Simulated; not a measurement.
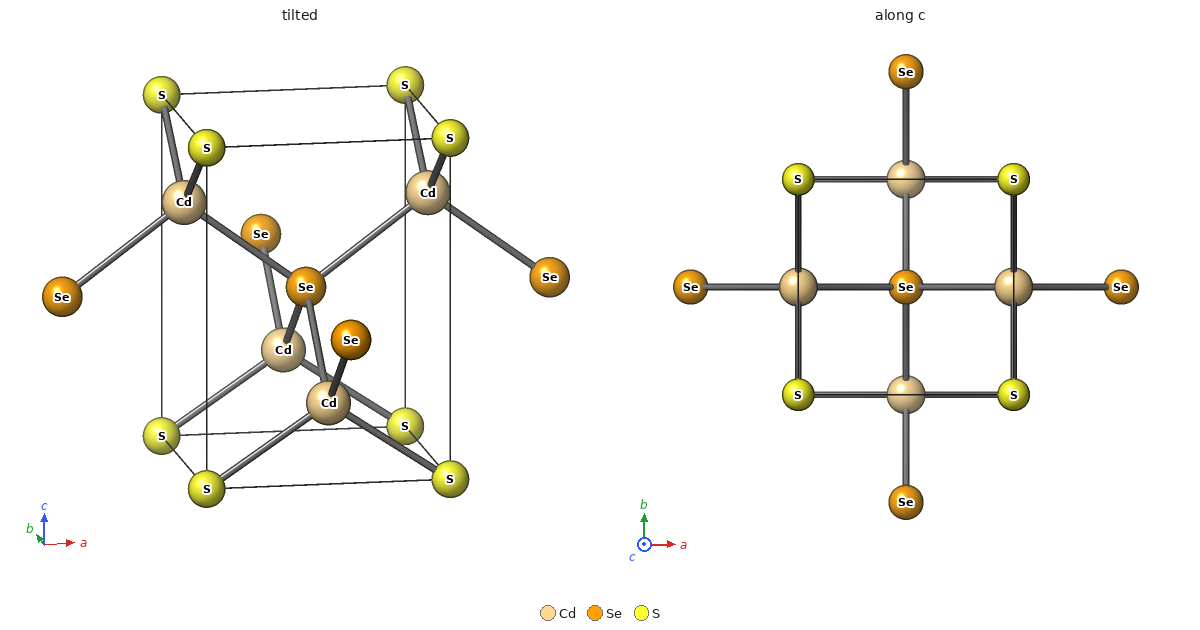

Ball-and-stick representation of a periodic structure, projected slightly off an axis and along the c axis. The wireframe shows the conventional unit cell. Some neighbours outside the box are added. Cell: a = 4.29 Å, b = 4.29 Å, c = 6.05 Å, α = 90.00°, β = 90.00°, γ = 90.00°.

Source of the structure: a structure type filled with these elements by a generator (whether the compound takes this form wasn't checked). Earlier steps of the study, as a rule a relaxation of our own, may have changed the cell and positions, so they can lie some per cent off the listed ones. A calculation with the program used it as input.

What structure is drawn here?

Answer. It has the composition Cd2SeS. Space group: P-4m2 (No. 115). Lattice: primitive tetragonal. In the cell are 2 Cd, 1 Se, 1 S, which makes 1 formula unit. Cd bonds to two Se and two S in a tetrahedral arrangement (about 2.7 Å to Se, 2.6 Å to S). The Se atoms are each bonded to four Cd in a tetrahedral arrangement at about 2.7 Å. Each S has four Cd in a tetrahedral arrangement at about 2.6 Å. The bonds build a three-dimensional framework.

Level of theory and settings: unnamed code, DFT PBE, scalar-relativistic, plane waves, PAW, wavefunction cutoff 420 eV, the zone sampled with 8×8×6 points, Gaussian smearing of 0.02 eV, no spin polarisation.

What is the electronic character?

Answer. A semiconductor at this level, with a gap of 0.71 eV, direct.

Predict the Bader charges.

Answer. Cd +0.79 e; Se -0.73 e; S -0.85 e.

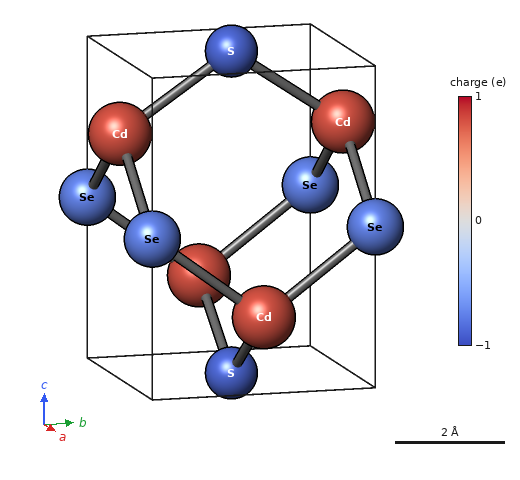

The atoms coloured by those charges. The run's cell of 4 atoms is drawn, so axes and origin can differ from the first picture.

Has the structure come to rest?

Answer. Yes. All forces vanish to within 0.01 eV/Å. The pressure is 0.0 GPa, close to zero.

Cost: the PBE single point behind this (4 atoms in its input) took 4 min of wall time on one thread of Arm Neoverse N1, with a peak memory of 0.63 GiB. The command was `dft run input.yaml --threads 1 --pin off --max-ram 2560MiB --backend cpu --events-out ev --progress --plain --runs-dir out`. The host was shared, so the time is rough. The program was a development build.
